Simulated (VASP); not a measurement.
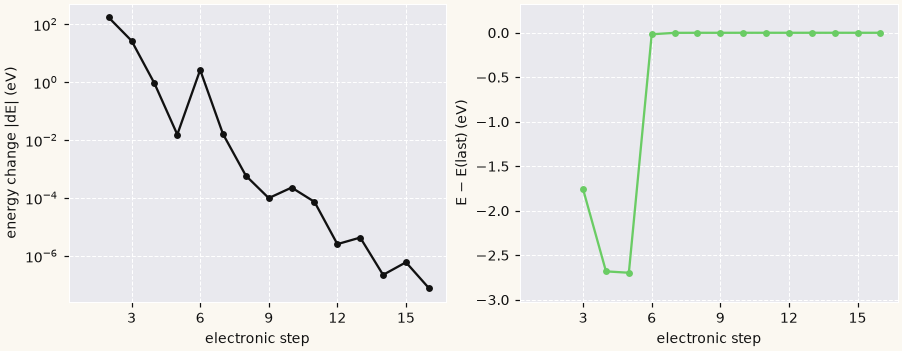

The plot shows the electronic steps of a calculation: energy change |dE|, free energy less its last value. The first two energies lie far off the scale and aren't drawn.

Ge (I4_1/amd, 2 atoms in the cell); DFT, r2SCAN, plane waves, PAW (VASP); cutoff 520 eV, 8×8×8 k-mesh, Fermi–Dirac smearing of 0.02 eV.

Q: Was self-consistency reached?

A: The run converged; it took 16 steps. The energy change falls unevenly and jumps up by a factor of two or more 3 times on the way down, most sharply at step 6 (by a factor of about 200). The jump at step 6 comes where the charge density, held fixed for the first 5 steps, starts to be updated.

Q: Read the energy change at the first and at the last step drawn.

A: It starts near 200 and ends near 8 × 10⁻⁸ eV.

The r2SCAN single point behind this (2 atoms in its input) took 3.5 min on one MPI rank of Intel Xeon Platinum 8488C. The command was `mpirun -np 1 vasp_std`. The host was shared, so the time is rough.
